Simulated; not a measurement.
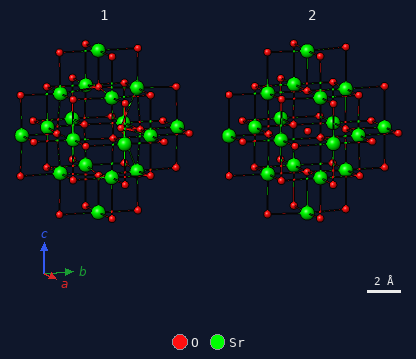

Two geometries of a defect cell of composition O33Sr31 (cell charge +2), drawn at one scale. One is the start of a relaxation, the other its converged end. Style: ball-and-stick. Shown: the atoms within 5.8 Å of the atom that moves most (axes of the cell of the calculation (origin shifted)), slightly off an axis.

These are results of DFT, PBEsol, PAW, plane waves, not measurements. (plane-wave cutoff 420 eV; k-point mesh 1 × 1 × 1; mesh shifted by (0.25, 0.25, 0.25); no spin polarisation; atoms relaxed in a fixed cell; force threshold 0.03 eV/Å; at most 80 steps)

Question: Which one is relaxed?

Answer: Structure 1 is the relaxed one. The largest move is that of an O atom, 1.36 Å roughly along +b. Largest moves by element: O 1.36 Å, Sr 0.14 Å. The cell doesn't change. Near-neighbour distances that change, for instance: O–O 2.491 → 1.366 Å, O–Sr 3.573 → 2.715 Å, O–Sr 3.544 → 2.722 Å, O–Sr 3.625 → 3.013 Å. New near contacts form, among them: O–O (2.49 → 1.37 Å), O–Sr (3.54 → 2.72 Å), O–Sr (3.57 → 2.71 Å), O–Sr (3.60 → 3.00 Å). Among the angles between lasting bonds that change: O–Sr–O 90.0° → 102.8°, O–Sr–O 89.2° → 101.2°, Sr–O–Sr 179.1° → 167.4°. After 13 geometry steps the energy has fallen by 3.640 eV per cell of the calculation. Largest force component: 0.77 eV/Å at the start, 0.024 eV/Å at the end. Cost: 21 s on 1 × NVIDIA GB300 Max-Q with 8 threads of Arm Neoverse-V2, peak memory 1.9 GiB.

Limits of the set-up: the cell is charged, on a uniform background, and energies carry no finite-size correction.
